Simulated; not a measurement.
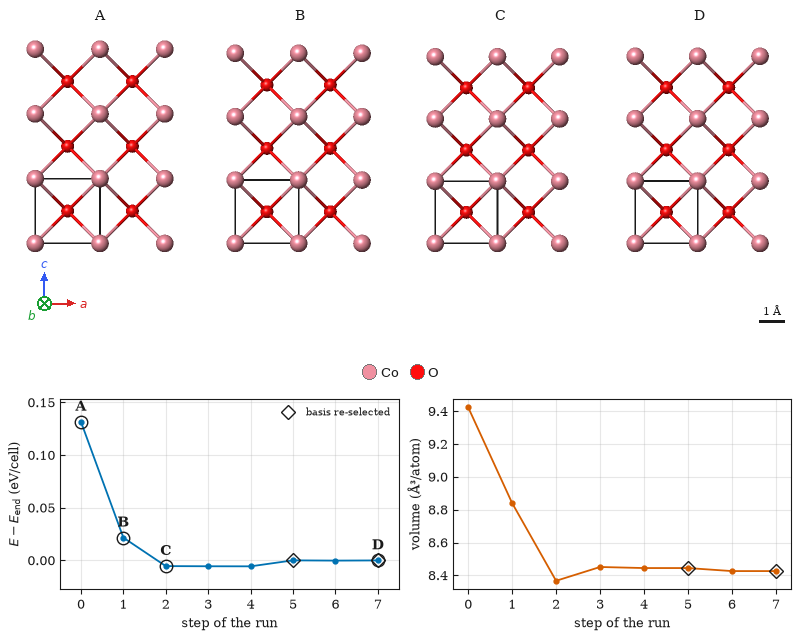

Frames of a relaxation of solid CoO (built on the CsCl (B2) type), marked on the history of the run. Style: ball-and-stick. Shown: the cell of the calculation, repeated 2 × 1 × 3 with one cell outlined, along the b axis.

Case: no spin polarisation.

These are results of DFT PBE+U, scalar-relativistic, plane waves, PAW, not measurements.

The input:
```yaml
crystal:
  lattice:
    - [2.6612513074, 0.0, 0.0]
    - [0.0, 2.6612513074, 0.0]
    - [0.0, 0.0, 2.6612513074]
  atoms:
    - { symbol: Co, position: [0.0, 0.0, 0.0] }
    - { symbol: O, position: [0.5, 0.5, 0.5] }
basis:
  ecutwfc: 420
kpoints:
  mp_grid: { grid: [10, 10, 10] }
hamiltonian:
  xc: pbe
  hubbard: { sites: [{ species: Co, l: d, u_eff: 3.32 }] }
scf:
  occupations: { method: gaussian, width: 0.02 }
output:
  forces: true
  stress: true
  eigenvalues: true
relax:
  adjacent_minimum: "off"
  f_tol: 0.01
  max_steps: 60
  cell: { stress_tol: 0.05 }
```

Command:
```bash
dft run input.yaml --threads 1 --pin off --max-ram 2560MiB --backend cpu --events-out ev --progress --plain --runs-dir out
```

Question: Describe the path.

Answer: No atom moves by more than 0.005 Å relative to the cell. The drawn cell changes as follows: a = b = c 2.661 → 2.564 Å (−3.7 %); the volume changes by −10.6 %. Near-neighbour distances that change, for instance: Co1–O2 2.305 → 2.220 Å. The space group stays Pm-3m (No. 221). The energy falls by 0.132 eV per cell of the calculation in 5 accepted moves (7 points after the start). All forces vanish by symmetry, so only the cell relaxes. The pressure goes from −19.05 to −0.01 GPa. At 2 points the geometry stayed and the basis and grid were re-selected for the new cell (energy shift of 5.7 meV per cell of the calculation at most each time). Energy changes below include the shifts from bases selected anew. From step 0 to 1: volume −6.2 %, energy −0.110 eV per cell of the calculation. From step 1 to 2: volume −5.4 %, energy −27.0 meV per cell of the calculation. From step 2 to 7: volume +0.7 %, energy +5.4 meV per cell of the calculation.

```csv
step,"E − E(0), meV/atom","pressure, GPa","volume, Å³/atom",note
0,0.00,-19.05,9.424,
1,-55.00,-9.10,8.840,
2,-68.52,2.08,8.367,
3,-68.60,-0.17,8.451,
4,-68.63,0.00,8.444,
5,-65.79,-0.49,8.444,"same geometry, new basis"
6,-65.91,0.00,8.426,
7,-65.82,-0.01,8.426,"same geometry, new basis"
```

Timing: the PBE+U cell relaxation behind this (2 atoms in its input) took 7 s on one thread of AMD EPYC 9R45 (Zen 5), with a peak memory of 0.37 GiB. The host was shared, so the time is rough. The program was a development build.
